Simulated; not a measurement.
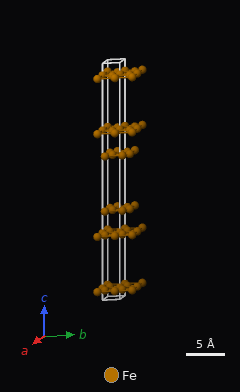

This is the input geometry for a relaxation of a crystal of Fe (built on the C_166 type) (coarse preliminary run). The picture is a ball-and-stick view of the conventional cell (3 times the calculation's cell), repeated 2 × 2 × 1 with one cell outlined, seen slightly off an axis. Lengths and directions refer to the drawn axes.

Case: C type (R-3m, No. 166).

Level of theory: DFT PBE, scalar-relativistic, plane waves, PAW.

Input
```yaml
crystal:
  lattice:
    - [1.2020028656, 0.693976678, 10.8962096203]
    - [-1.2020028656, 0.693976678, 10.8962096203]
    - [0.0, -1.387953356, 10.8962096203]
  atoms:
    - { symbol: Fe, position: [0.05, 0.05, 0.05] }
    - { symbol: Fe, position: [0.95, 0.95, 0.95] }
    - { symbol: Fe, position: [0.283, 0.283, 0.283] }
    - { symbol: Fe, position: [0.717, 0.717, 0.717] }
basis:
  ecutwfc: 420
kpoints:
  mp_grid: { grid: [9, 9, 9] }
hamiltonian:
  xc: pbe
scf:
  occupations: { method: gaussian, width: 0.1 }
  lower_state_search: "off"
output:
  forces: true
  stress: true
  eigenvalues: true
relax:
  adjacent_minimum: "off"
  f_tol: 0.04
  max_steps: 70
  cell: { stress_tol: 0.4 }
```

> Predict the outcome.

The largest moves relative to the cell, 1.05 Å, are those of Fe3 and Fe4. Fe3 goes along −c. The volume changes by +20.2 %, with a = b 2.404 → 2.424 Å (+0.8 %), c 32.689 → 38.637 Å (+18.2 %). Near-neighbour distances that change, for instance: Fe1–Fe2 3.269 → 2.233 Å, Fe1–Fe4 1.388 → 2.343 Å, Fe1–Fe1 2.404 → 2.424 Å. New near contacts form: Fe1–Fe2 (3.27 → 2.23 Å). The space group stays R-3m (No. 166). After 21 accepted moves (24 points after the start) the energy has fallen by 69.485 eV per cell of the calculation. The largest force component goes from 1.3 to 0.0037 eV/Å. Pressure: 455.05 GPa at the start and 0.03 GPa at the end. The line search rejected the trial step at point 15 of the run, counted from 0. The SCF was repeated twice at an unchanged geometry on a basis and grid sized afresh for the cell, which shifted the energy by 0.205 eV per cell of the calculation at most.

Final geometry:

```
Fe
1.0
     1.21194    0.69971   12.87911
    -1.21194    0.69971   12.87911
     0.00000   -1.39942   12.87911
Fe
4
Direct
  0.02890 0.02890 0.02890
  0.97110 0.97110 0.97110
  0.25581 0.25581 0.25581
  0.74419 0.74419 0.74419
```

After the run, drawn alike:

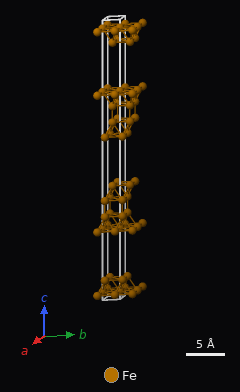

Run time: the PBE cell relaxation behind this (4 atoms in its input) took 38 s of wall time on 4 threads (processor not recorded). The program was a development build.
